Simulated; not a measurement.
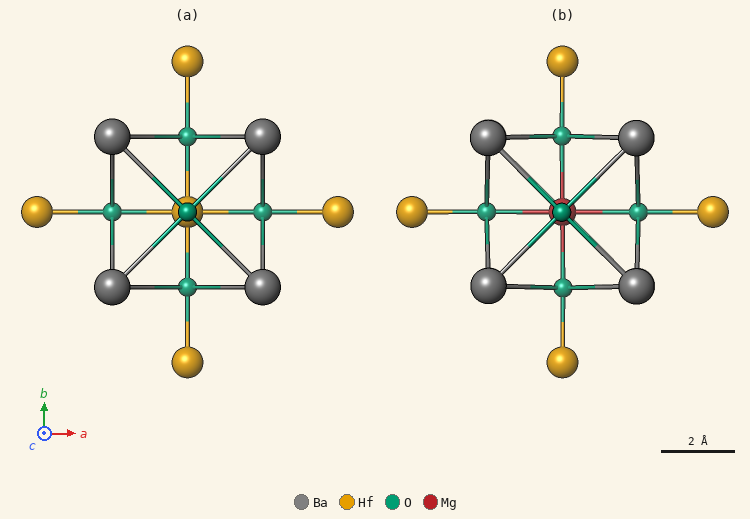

Left: perfect BaHfO3. Right: the same region with one point defect, after relaxing the atoms in a supercell of 40 sites. Style: ball-and-stick. Shown: the atoms within 4.6 Å of one point, in a slice 4.2 Å thick across the line of sight, along the c axis.

Level of theory: DFT, PBEsol, PAW, plane waves. (plane-wave cutoff 420 eV; k-point mesh 1 × 1 × 1; mesh shifted by (0.25, 0.25, 0.25); collinear spin) Fermi-Dirac smearing of 0.01 eV. The axes drawn are those of the host's conventional cell.

Question: What kind of defect was made?

Answer: A hafnium atom is replaced by magnesium.

The charge state of the cell is 0.

Question: What does the relaxation do around it?

Answer: In the host the Hf atom has 6 O at 2.08 Å; the Mg atom ends with 6 O at 2.10 Å. Of the host's atoms, a barium atom moves furthest from its site, by 0.07 Å. The cell's net moment is 2.00 μB.

Limits of the set-up: the periodic images lie only 8.3 Å apart, so the values are limited by the cell's size.

The PBEsol relaxation behind this (40 atoms in its input) took 6.9 s (wall time) on one NVIDIA GB200 GPU, with 8 threads of Arm Neoverse V2. The machine was shared with other jobs. The program was a development build.
